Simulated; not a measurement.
System: rocksalt BN, space group Fm-3m (No. 225), 2 atoms in the primitive cell, relaxed with r2SCAN; cubic a = 3.492 Å. Starting point: PBE, built-in PAW set, no spin polarisation, no spin-orbit coupling, 8×8×8 k mesh, 420 eV cutoff, fixed occupations. Many-body step: G0W0 with empty bands 31, screening cutoff 120 eV and frequency treatment contour deformation.

In PBE the smallest gap over these k points is 1.34 eV, with direct gaps of 5.86 eV at L, 6.24 eV at (0.00, 0.12, −0.25) and 6.90 eV at X.

Q: What does G0W0 give?

A: Over the k points that were corrected, the smallest gap goes from 1.34 eV in PBE ((0.00, 0.12, −0.25) to X) to 1.83 eV in G0W0 ((0.00, 0.12, −0.25) to X), a change of +0.49 eV (+37 %). Counted from the valence top, the lowest empty level moves by +0.86 eV at L, +0.89 eV at (0.00, 0.12, −0.25) and +0.49 eV at X; over the 17 points that were corrected the shifts run from +0.49 to +0.97 eV: a spread of 0.48 eV on a mean of 0.84 eV, so one scissor shift doesn't describe this level. Only two empty levels a point were corrected, so a higher one could drop under them. The top filled level also moves against the valence top, by −0.56 eV at W. Down to 7.1 eV under the top, the filled levels drop by about 0.07 eV more for each eV of depth, so the valence band is stretched by about 7 %.

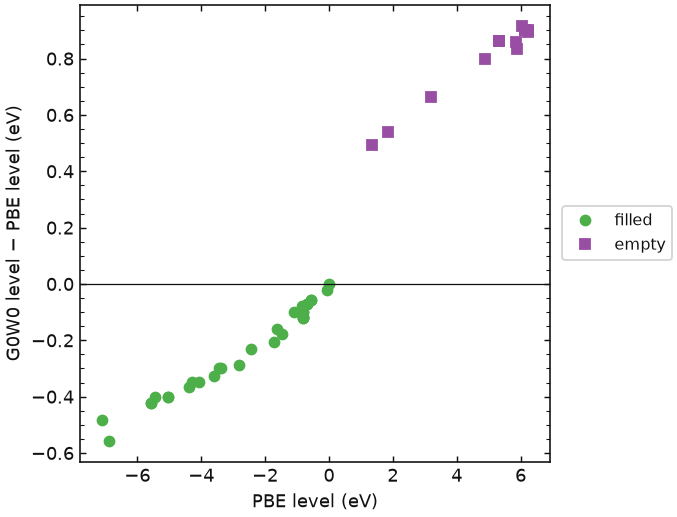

Change of each level from PBE to G0W0 against its PBE energy, both sets counted from their own valence top. Levels over 8 eV under the top or 5 eV above the conduction bottom aren't drawn.

| k point | PBE direct gap (eV) | G0W0 direct gap (eV) |
| --- | --- | --- |
| L | 5.86 | 6.78 |
| (0.00, 0.12, −0.25) | 6.24 | 7.13 |
| X | 6.90 | 7.81 |

The k mesh is thin for GW. The usual form of BN is layered hexagonal. Bands, cutoffs and mesh are finite, so these values aren't at the basis limit.

Cost: the run behind this (2 atoms in its input) took 10 s (wall time) on 2 threads of Arm Neoverse V1, with a peak memory of 0.26 GiB. The command was `dft run input.yaml --threads 2 --pin off --max-ram 2211MiB --backend cpu --events-out ev --progress --plain --runs-dir out`. The host was shared, and the program was a development build.
